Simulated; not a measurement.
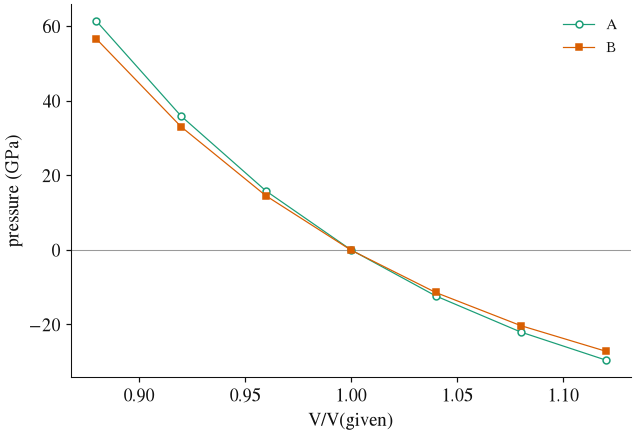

The plot gives the computed pressure against V/V(given), with one curve for each functional, for Ir (space group P6/mmm). The labels are replaced by letters. In alphabetical order the cases are: PBE; r2SCAN.

Calculation: plane-wave DFT, scalar-relativistic PAW made under PBE with cores redone for the functional, no dispersion; the given relaxed cell is scaled uniformly, energy at zero smearing counts from the unscaled cell, pressure at the given Fermi-Dirac smearing is positive in compression. All runs: no spin polarisation.

- smearing width: 0.1 eV

**Which letter stands for which functional?**

A: r2SCAN; B: PBE.

Cost: 14 timed runs behind this (inputs of 3 atoms) took 6 to 25 s of wall time each (median 11 s), on one thread of Intel Xeon Platinum 8259CL (Skylake/Cascade Lake). The hosts were shared with other jobs. The program was a development build.
